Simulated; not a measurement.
## Electronic structure of GdSi2 in real space

```
CELL_PARAMETERS angstrom
3.39789 0.00000 0.00000
0.00000 3.39789 0.00000
0.00000 0.00000 10.14068
ATOMIC_POSITIONS crystal
Gd 0.00000 0.00000 0.00000
Gd 0.50000 0.50000 0.50000
Si 0.00000 0.00000 0.29493
Si 0.50000 0.50000 0.79493
Si 0.00000 0.00000 0.70507
Si 0.50000 0.50000 0.20507
```

Space group I4/mmm; started from the MoSi2 prototype, which need not be the ambient phase; Hubbard U of 6 eV on Gd f only; spin-polarised.

All numbers below come from DFT PBE+U, scalar-relativistic, plane waves, PAW.

Core electrons are frozen (PAW), and the valence fields are smoothed inside the atomic spheres.

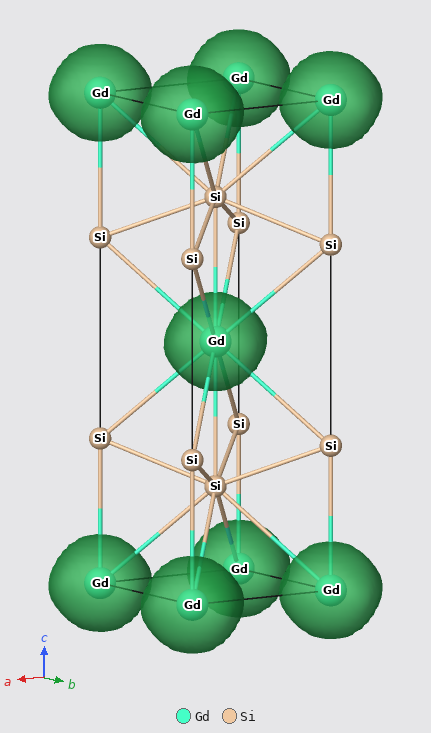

Figure 1. Isosurface of the spin density at +0.1 e/Å³ (green), seen at an oblique angle. Sticks mark near contacts.

> Describe the spin distribution.

The spin density sits on Gd: +7.3 μB (×2) in one cell of 6 atoms: parallel moments, as they must be, since the calculation's own cell holds one magnetic site. The cell of the calculation (3 atoms) carries 7.7 μB of net spin moment.

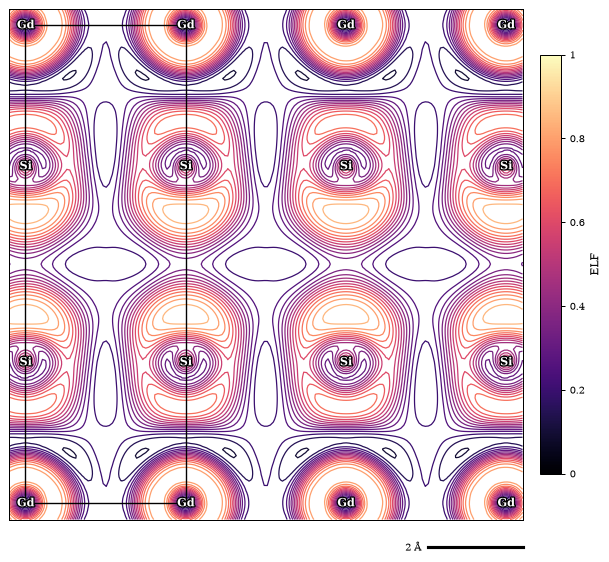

Figure 2. Electron localisation function on the (010) plane of the conventional cell.

> Read the bonding off the picture.

- The plane passes through Gd and Si nuclei.
- Gd–Si (2.99 Å): the ELF peaks at about 0.75 in the valence shell of Si, 0.9 Å from its nucleus, and drops to about 0.15 between the two atoms.
- The features right at Gd lie inside the PAW spheres, where the map follows smoothed inner orbitals and isn't to be read closely.

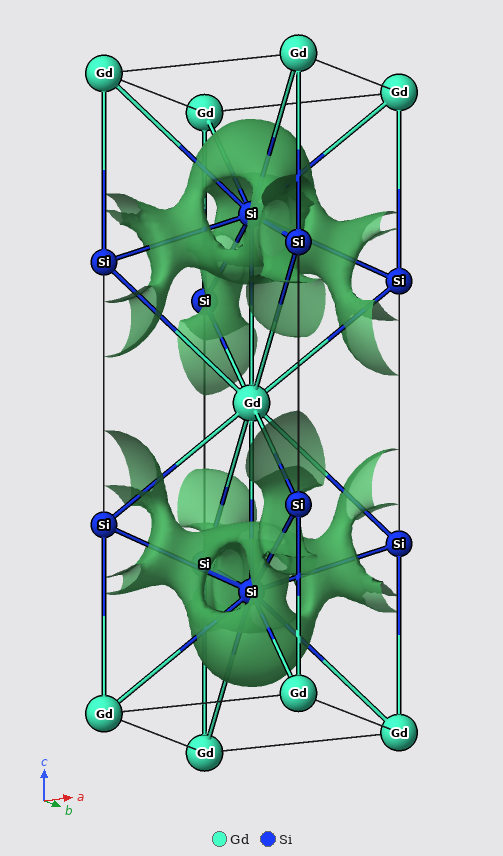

Figure 3. Isosurface of the ELF at 0.7 (green), seen at an oblique angle. Core shells and regions of very low density are left out. Sticks mark near contacts.

> What do the ELF domains correspond to?

At this value the surface marks out sheets that run through the cell in two directions, counted in one cell of 6 atoms. Regions shared between cells count once. Along the contacts the grid gives the following. Si–Si (2.57 Å): the ELF peaks at about 0.80 between the atoms.

> Metal or insulator at this level of theory?

It has no gap at the Fermi level at this level of theory.

> How much charge does the calculation move between the atoms?

Electrons move from Gd towards Si. Bader charges: Gd +1.16 and Si −0.58 e.

Run time: the run behind this (3 atoms in its input, 2 SCF iterations) took 68 s (wall time) on 2 threads of Arm Neoverse V1, with a peak memory of 1.4 GiB. Launch command: `dft run input.yaml --threads 2 --pin off --max-ram 2662MiB --backend cpu --events-out ev --progress --plain --runs-dir out`. The host was shared, and the program was a development build.
